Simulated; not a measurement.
## Electronic structure of SnSe in real space

```
Sn Se
1.0
     3.66536    0.00000    0.00000
     0.00000    3.66536    0.00000
     0.00000    0.00000    3.66536
Sn Se
1 1
Direct
  0.00000 0.00000 0.00000
  0.50000 0.50000 0.50000
```

Space group Pm-3m; started from the CsCl prototype, which need not be the ambient phase; computed pressure about −2 GPa in this cell.

All numbers below come from DFT, PBEsol, plane waves, PAW.

In a PAW calculation such maps are meaningful between the atoms, not at the nuclei.

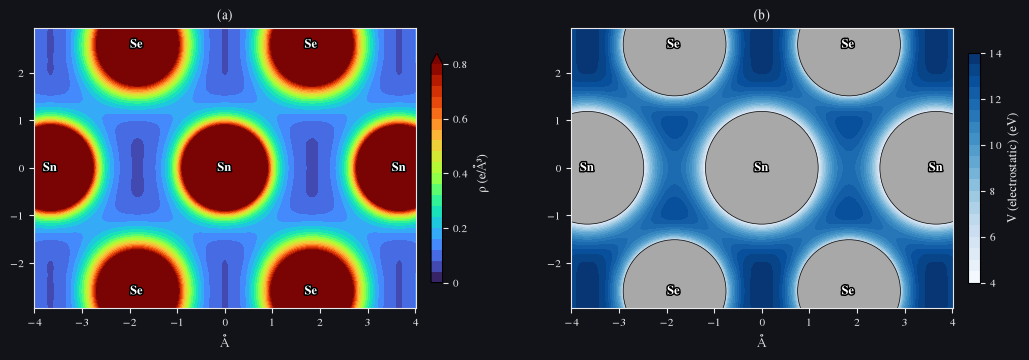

Figure 1. (a) valence charge density (pseudo); (b) electrostatic potential energy of an electron on the (011̄) plane of the conventional cell. Grey discs cover the atomic cores in the potential map.

> Read the bonding off the picture.

Atoms in the plane: Sn and Se.
Sn–Se (3.17 Å): ρ at the midpoint is about 0.17 e/Å³.
Between the atoms the lowest density in this plane is 0.07 e/Å³.
Outside the cores the potential energy rises away from the atoms and is highest about 1.8 Å from the nearest atoms; its zero is arbitrary.

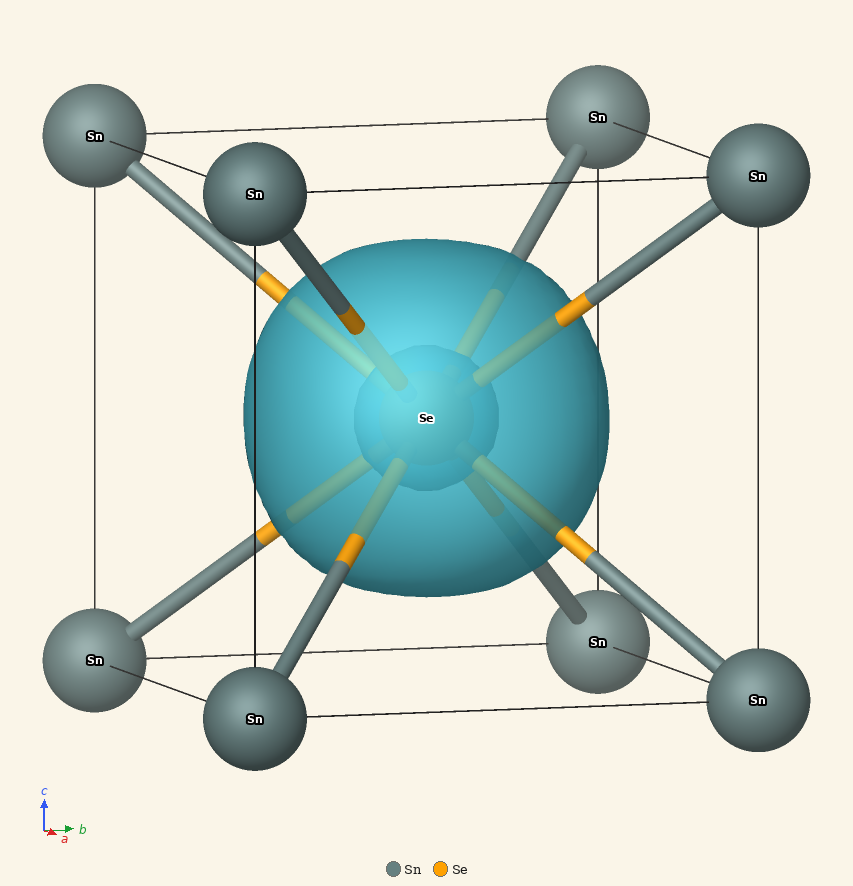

Figure 2. Isosurface of the electron localisation function at 0.6 (cyan), seen slightly off an axis. Only the valence region is drawn (cores and ρ < 0.01 e/Å³ removed). Sticks mark near contacts.

> Where are the electrons localised?

The surface consists of one region wrapped around Se (its valence shell), counted in one cell of 2 atoms. Any copies at cell faces, edges or corners count once. Profiles from the grid: Sn–Se (3.17 Å): the ELF is about 0.30 at the midpoint.

The PBEsol single point behind this (2 atoms in its input) took 2.4 s (wall time) on 4 threads (processor not recorded). The command was `dft run input.yaml --threads 4 --pin off --max-ram 3686MiB --backend cpu --events-out ev --progress --plain --runs-dir out`. The program was a development build.
